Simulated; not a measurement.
## Run report: Cd3HgTe4, geometry relaxation (part 2 of 2)

Cd3HgTe4 (8 atoms in the cell); DFT PBE, scalar-relativistic, plane waves, PAW, no spin polarisation; cutoff 420 eV, 8×8×4 k-mesh, Gaussian smearing of 0.01 eV. The structure was made by a generator, so it may or may not be a known phase.

**Output, continued**
```
  k-point 0: bands = ["-107.4892", "-95.2630", "-95.2558", "-95.2558", "-56.3256", "-56.3249", "-56.3249", "-56.3180", "-56.3180", "-56.3177", "-56.3177", "-56.3174", "-56.3174", "-55.9484", "-55.9463", "-55.9463", "-29.3000", "-29.2999", "-29.2999", "-29.2998", "-29.2821", "-29.2819", "-29.2751", "-29.2751", "-29.2702", "-29.2701", "-29.1800", "-29.1798", "-29.1797", "-29.1797", "-29.1794", "-29.1794", "-29.1740", "-29.1740", "-29.1737", "-29.1736", "-4.1875", "-3.9339", "-3.9012", "-3.6785", "-1.3447", "-1.3447", "-1.3080", "-1.2950", "-1.2950", "-1.2497", "-1.2497", "-1.2236", "-1.1807", "-1.1752", "-1.1428", "-1.1299", "-1.1292", "-1.1235", "-0.8746", "0.3143", "0.3143", "0.5137", "0.5217", "0.6417", "2.5112", "3.8977", "4.3023", "5.0734", "5.0734", "5.7521", "5.7521", "5.8614", "5.8614", "6.8105", "6.8201", "6.8201", "7.0023", "9.1204", "9.4313", "9.4966", "9.5745", "10.1171", "10.1682", "11.3936", "11.3936", "11.3949", "13.1073", "13.1073", "13.1252", "13.1252", "13.5710"]
  k-point 1: bands = ["-107.4892", "-95.2630", "-95.2558", "-95.2558", "-56.3256", "-56.3249", "-56.3249", "-56.3180", "-56.3180", "-56.3177", "-56.3177", "-56.3174", "-56.3174", "-55.9484", "-55.9463", "-55.9463", "-29.3000", "-29.2999", "-29.2999", "-29.2998", "-29.2821", "-29.2819", "-29.2751", "-29.2751", "-29.2701", "-29.2701", "-29.1800", "-29.1798", "-29.1797", "-29.1797", "-29.1794", "-29.1794", "-29.1740", "-29.1740", "-29.1737", "-29.1736", "-4.1735", "-4.0067", "-3.8244", "-3.6963", "-1.3446", "-1.3446", "-1.3144", "-1.2955", "-1.2955", "-1.2494", "-1.2494", "-1.2227", "-1.1831", "-1.1665", "-1.1428", "-1.1300", "-1.1235", "-1.1205", "-0.8841", "0.3143", "0.3143", "0.5081", "0.5177", "0.6417", "2.6169", "3.5175", "4.7524", "5.1227", "5.1227", "5.5064", "5.5064", "6.1390", "6.1390", "6.1747", "6.7307", "6.7307", "7.6440", "8.9580", "9.3265", "9.4835", "9.6241", "9.9858", "10.4133", "11.2024", "11.5318", "11.5318", "12.4602", "12.4602", "13.7748", "13.8354", "13.8354"]
  k-point 2: bands = ["-107.4892", "-95.2630", "-95.2558", "-95.2558", "-56.3256", "-56.3249", "-56.3249", "-56.3180", "-56.3180", "-56.3177", "-56.3177", "-56.3174", "-56.3174", "-55.9484", "-55.9463", "-55.9463", "-29.3000", "-29.2999", "-29.2999", "-29.2998", "-29.2821", "-29.2819", "-29.2751", "-29.2751", "-29.2702", "-29.2701", "-29.1800", "-29.1798", "-29.1797", "-29.1797", "-29.1794", "-29.1794", "-29.1740", "-29.1740", "-29.1737", "-29.1736", "-4.1528", "-4.0531", "-3.7485", "-3.7464", "-1.3444", "-1.3444", "-1.3199", "-1.2959", "-1.2959", "-1.2492", "-1.2492", "-1.2221", "-1.1839", "-1.1616", "-1.1428", "-1.1300", "-1.1235", "-1.1092", "-0.8947", "0.3143", "0.3143", "0.4996", "0.5169", "0.6417", "2.7895", "3.2125", "5.2386", "5.2386", "5.2534", "5.3071", "5.3071", "5.6289", "6.3848", "6.3848", "6.5601", "6.5601", "8.1801", "8.5790", "9.2910", "9.4383", "9.7429", "9.8611", "10.7679", "10.8373", "11.8980", "11.8980", "11.9246", "11.9246", "14.2122", "14.3338", "14.5482"]
  k-point 44: bands = ["-107.4892", "-95.2630", "-95.2558", "-95.2558", "-56.3256", "-56.3249", "-56.3249", "-56.3180", "-56.3180", "-56.3177", "-56.3177", "-56.3174", "-56.3174", "-55.9484", "-55.9463", "-55.9463", "-29.3004", "-29.2999", "-29.2994", "-29.2994", "-29.2821", "-29.2821", "-29.2754", "-29.2751", "-29.2697", "-29.2697", "-29.1799", "-29.1799", "-29.1796", "-29.1795", "-29.1793", "-29.1793", "-29.1738", "-29.1738", "-29.1737", "-29.1737", "-3.6862", "-3.6862", "-3.6733", "-3.6733", "-1.2474", "-1.2473", "-1.2437", "-1.2437", "-1.2273", "-1.2114", "-1.1942", "-1.1815", "-1.1420", "-1.1325", "-1.1260", "-1.0116", "-1.0116", "-0.6946", "-0.6946", "0.4649", "0.4757", "0.5828", "0.7762", "0.7762", "2.0408", "2.7567", "2.7624", "2.8182", "4.8380", "4.8397", "4.9166", "4.9166", "4.9276", "4.9347", "4.9490", "4.9490", "9.3311", "9.9636", "9.9730", "10.1085", "10.1237", "10.1237", "10.2742", "10.2742", "13.9673", "14.0106", "14.0106", "14.0812", "14.0812", "14.1050", "14.1219"]
--- Relaxed structure (4 steps of the walk, 4 accepted, 1 SCFs on fresh bases) ---
  F+E_penalty+E_count = -66499.74802577 eV   max|allowed force component| = 1.716e-3 eV/Å   (the final SCF, on the basis selected at the relaxed cell)
  cell:  # Å, volume = 290.9579 Å³
    - [4.68735420782142, 0.0, -2.119387171432913e-33]
    - [0.0, 4.68735420782142, 0.0]
    - [-5.922375625022109e-33, 0.0, 13.242643264557032]
  atoms:
    - { symbol: Cd, position: [-2.096943164356249e-34, 0.0, 0.7504794542187179] }
    - { symbol: Cd, position: [0.5, 0.5, -8.249128578145177e-21] }
    - { symbol: Cd, position: [-4.5905620760506764e-35, 0.0, 0.24952054578128202] }
    - { symbol: Hg, position: [0.5, 0.5, 0.5] }
    - { symbol: Te, position: [0.5, 0.0, 0.8752774784761669] }
    - { symbol: Te, position: [1.1276467817476384e-34, 0.5, 0.12472252152383322] }
    - { symbol: Te, position: [0.5, 0.0, 0.37396442727357126] }
    - { symbol: Te, position: [-5.102401750035416e-35, 0.5, 0.6260355727264288] }
```

**Trajectory as extended XYZ (Å, eV, eV/Å), 5 frames, from step=1 to step=5**
```
8
Lattice="4.7035 0.0000 0.0000 0.0000 4.7035 0.0000 0.0000 0.0000 13.1432" Properties=species:S:1:pos:R:3:forces:R:3 step=1 energy=-66499.74686 pressure_GPa=0.02
Cd    0.0000    0.0000    9.8644    0.0000   0.0000   0.0034
Cd    2.3517    2.3517    0.0000    0.0000   0.0000   0.0000
Cd    0.0000    0.0000    3.2789    0.0000   0.0000  -0.0034
Hg    2.3517    2.3517    6.5716    0.0000   0.0000   0.0000
Te    2.3517    0.0000   11.5042    0.0000   0.0000   0.0000
Te    0.0000    2.3517    1.6390    0.0000   0.0000   0.0000
Te    2.3517    0.0000    4.9129    0.0000   0.0000   0.0088
Te    0.0000    2.3517    8.2303    0.0000   0.0000  -0.0088
8
Lattice="4.6958 0.0000 0.0000 0.0000 4.6958 0.0000 0.0000 0.0000 13.2004" Properties=species:S:1:pos:R:3:forces:R:3 step=2 energy=-66499.74770 pressure_GPa=-0.01
Cd    0.0000    0.0000    9.9067    0.0000   0.0000  -0.0020
Cd    2.3479    2.3479    0.0000    0.0000   0.0000   0.0000
Cd    0.0000    0.0000    3.2938    0.0000   0.0000   0.0020
Hg    2.3479    2.3479    6.6002    0.0000   0.0000   0.0000
Te    2.3479    0.0000   11.5540    0.0000   0.0000  -0.0007
Te    0.0000    2.3479    1.6464    0.0000   0.0000   0.0007
Te    2.3479    0.0000    4.9375    0.0000   0.0000  -0.0090
Te    0.0000    2.3479    8.2629    0.0000   0.0000   0.0090
8
Lattice="4.6871 0.0000 0.0000 0.0000 4.6871 0.0000 0.0000 0.0000 13.2473" Properties=species:S:1:pos:R:3:forces:R:3 step=3 energy=-66499.74793 pressure_GPa=-0.01
Cd    0.0000    0.0000    9.9435    0.0000   0.0000  -0.0003
Cd    2.3435    2.3435    0.0000    0.0000   0.0000   0.0000
Cd    0.0000    0.0000    3.3038    0.0000   0.0000   0.0003
Hg    2.3435    2.3435    6.6236    0.0000   0.0000   0.0000
Te    2.3435    0.0000   11.5955    0.0000   0.0000   0.0019
Te    0.0000    2.3435    1.6518    0.0000   0.0000  -0.0019
Te    2.3435    0.0000    4.9513    0.0000   0.0000   0.0108
Te    0.0000    2.3435    8.2960    0.0000   0.0000  -0.0108
8
Lattice="4.6874 0.0000 0.0000 0.0000 4.6874 0.0000 0.0000 0.0000 13.2426" Properties=species:S:1:pos:R:3:forces:R:3 step=4 energy=-66499.74797 pressure_GPa=0.00
Cd    0.0000    0.0000    9.9383    0.0000   0.0000   0.0011
Cd    2.3437    2.3437    0.0000    0.0000   0.0000   0.0000
Cd    0.0000    0.0000    3.3043    0.0000   0.0000  -0.0011
Hg    2.3437    2.3437    6.6213    0.0000   0.0000   0.0000
Te    2.3437    0.0000   11.5910    0.0000   0.0000  -0.0006
Te    0.0000    2.3437    1.6517    0.0000   0.0000   0.0006
Te    2.3437    0.0000    4.9523    0.0000   0.0000  -0.0017
Te    0.0000    2.3437    8.2904    0.0000   0.0000   0.0017
8
Lattice="4.6874 0.0000 0.0000 0.0000 4.6874 0.0000 0.0000 0.0000 13.2426" Properties=species:S:1:pos:R:3:forces:R:3 step=5 energy=-66499.74803 pressure_GPa=0.00
Cd    0.0000    0.0000    9.9383    0.0000   0.0000   0.0011
Cd    2.3437    2.3437    0.0000    0.0000   0.0000   0.0000
Cd    0.0000    0.0000    3.3043    0.0000   0.0000  -0.0011
Hg    2.3437    2.3437    6.6213    0.0000   0.0000   0.0000
Te    2.3437    0.0000   11.5910    0.0000   0.0000  -0.0006
Te    0.0000    2.3437    1.6517    0.0000   0.0000   0.0006
Te    2.3437    0.0000    4.9523    0.0000   0.0000  -0.0017
Te    0.0000    2.3437    8.2904    0.0000   0.0000   0.0017
```

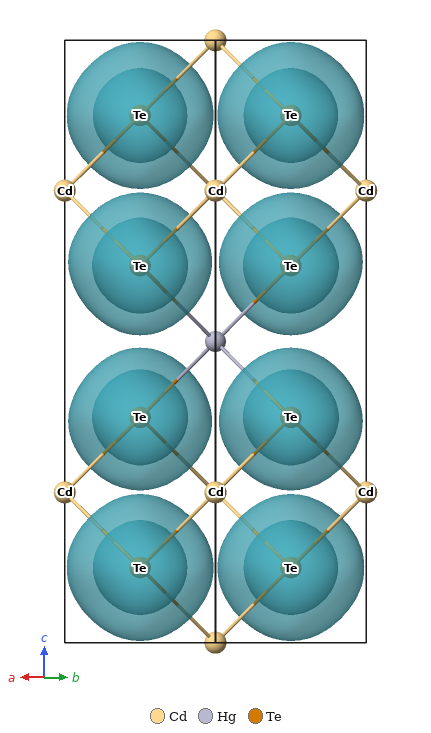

**Figure 1.** Isosurface of the electron localisation function at 0.55 (cyan), seen along [110]. Only the valence region is drawn (cores and ρ < 0.01 e/Å³ removed). Sticks mark near contacts. The outline is the cell set on symmetry axes. Along the contacts the grid gives the following. Cd–Te (2.87 Å): the ELF peaks at about 0.70 in the valence shell of Te, 1.2 Å from its nucleus, and drops to about 0.15 between the two atoms. Hg–Te (2.88 Å): the ELF peaks at about 0.60 in the valence shell of Te, 1.2 Å from its nucleus, and drops to about 0.25 between the two atoms. In a PAW calculation such maps are meaningful between the atoms, not at the nuclei.

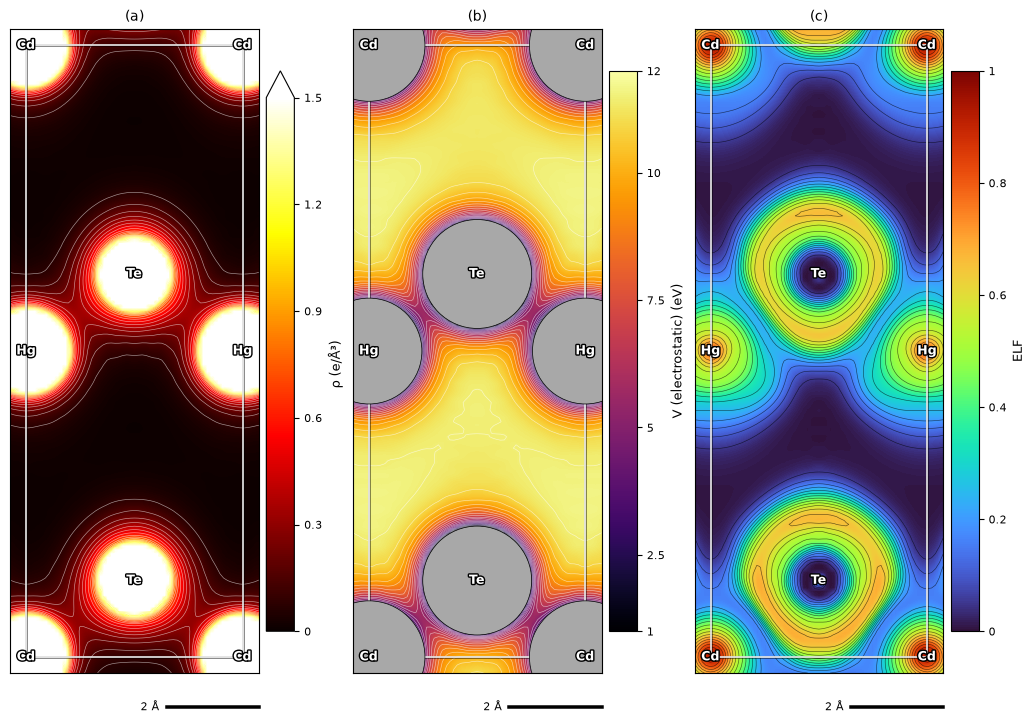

**Figure 2.** (a) valence charge density (pseudo); (b) electrostatic potential energy of an electron; (c) electron localisation function on the (010) plane of the conventional cell. Grey discs, where drawn, cover atomic cores. Atoms in the plane: Cd, Hg and Te. Cd–Te (2.87 Å): ρ at the midpoint is about 0.32 e/Å³; the ELF peaks at about 0.70 in the valence shell of Te, 1.2 Å from its nucleus, and drops to about 0.15 between the two atoms. Hg–Te (2.88 Å): ρ is about 0.34 e/Å³ halfway; the ELF peaks at about 0.60 in the valence shell of Te, 1.2 Å from its nucleus, and drops to about 0.25 between the two atoms. Away from the nuclei the density in this plane falls to 0.005 e/Å³ at its lowest. The strong features right at Cd and Hg lie inside the PAW spheres (semicore, d or f shells) and say nothing about bonding. Outside the cores the potential energy rises away from the atoms and is highest about 2.8 Å from the nearest atoms; outside the discs it spans about 10 eV, and its zero is arbitrary.

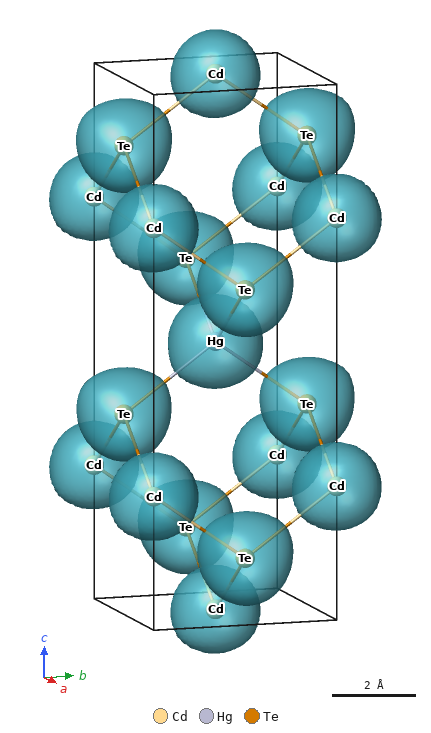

**Figure 3.** Isosurface of the valence charge density (pseudo) at 0.4 e/Å³ (cyan), seen slightly off an axis. Sticks mark near contacts. The outline is the cell set on symmetry axes. At this value the density breaks into separate islands; it holds about 85 % of the electrons treated as valence (semicore included). It is pinched off along the Cd–Te (2.87 Å) and Hg–Te (2.88 Å) contacts. On the grid the lowest density along these lines, outside the cores, is 0.31 e/Å³ (Cd–Te, 2.87 Å) and 0.34 e/Å³ (Hg–Te, 2.88 Å).

This output came from the following input.

**Input file**
```yaml
crystal:
  lattice:
    - [4.7034502264, 0.0, 0.0]
    - [0.0, 4.7034502264, 0.0]
    - [0.0, 0.0, 13.1432327938]
  atoms:
    - { symbol: Cd, position: [0.0, 0.0, 0.7505293567] }
    - { symbol: Cd, position: [0.5, 0.5, 0.0] }
    - { symbol: Cd, position: [0.0, 0.0, 0.2494706433] }
    - { symbol: Hg, position: [0.5, 0.5, 0.5] }
    - { symbol: Te, position: [0.5, 0.0, 0.8752971295] }
    - { symbol: Te, position: [0.0, 0.5, 0.1247028705] }
    - { symbol: Te, position: [0.5, 0.0, 0.3737961539] }
    - { symbol: Te, position: [0.0, 0.5, 0.6262038461] }
basis:
  ecutwfc: 420
kpoints:
  mp_grid: { grid: [8, 8, 4] }
hamiltonian:
  xc: pbe
scf:
  occupations: { method: gaussian, width: 0.01 }
output:
  forces: true
  stress: true
  eigenvalues: true
  write_density: true
  write_potential: true
  elf: true
  volumetric_format: npy
relax:
  adjacent_minimum: "off"
  f_tol: 0.01
  max_steps: 80
  cell: { stress_tol: 0.05 }
```

Launch command:
```bash
dft run input.yaml --threads 1 --pin off --max-ram 2560MiB --backend cpu --events-out ev --progress --plain --runs-dir out
```

**Key numbers**

| quantity | value |
| --- | --- |
| outcome | converged |
| space group (tolerance 0.01 Å) | P-4m2 (115) |
| electrons treated | 144 |
| free energy | −66499.7480 eV |
| Fermi energy | 6.911 eV |
| gap on the k-point mesh | 0.18 eV |
| pressure | 0.00 GPa |
| final volume | 290.96 Å³ |
| largest force (length of the vector) at the end | 0.002 eV/Å |
| final cell | a = 4.687 Å, b = 4.687 Å, c = 13.243 Å, α = 90.00°, β = 90.00°, γ = 90.00° |
| hardware | 1 thread of Intel Xeon @ 2.50GHz (Skylake/Cascade Lake), 189 GiB of memory available, shared host |
| wall time | 15 min |
| peak memory | 1.1 GiB |

Spin–orbit coupling is left out, which matters for Hg.
